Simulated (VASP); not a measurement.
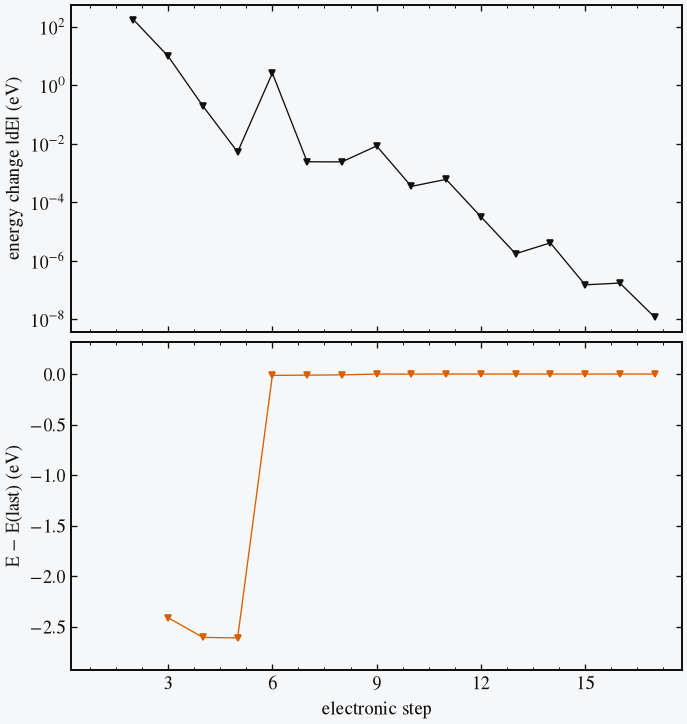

Convergence history. Electronic steps of a calculation: energy change |dE|, free energy less its last value. ZrS$_{2}$ (Fm-3m, 3 atoms in the cell); DFT, PBEsol, plane waves, PAW (VASP 6.6.1); cutoff 520 eV, 8×8×8 k-mesh, Fermi–Dirac smearing of 0.02 eV. The first two energies lie far off the scale and aren't drawn.

Converged, in 17 steps. The energy change falls unevenly and jumps up by a factor of two or more 3 times on the way down, most sharply at step 6 (by a factor of about 500). The jump at step 6 comes where the charge density, held fixed for the first 5 steps, starts to be updated. The energy change starts near 200 and ends near 10⁻⁸ eV.

Cost: the PBEsol single point behind this (3 atoms in its input) took 21 s on one MPI rank of Intel Xeon 6975P-C. Launch command: `mpirun -np 1 vasp_std`. The host was shared with other jobs, which can slow a run.
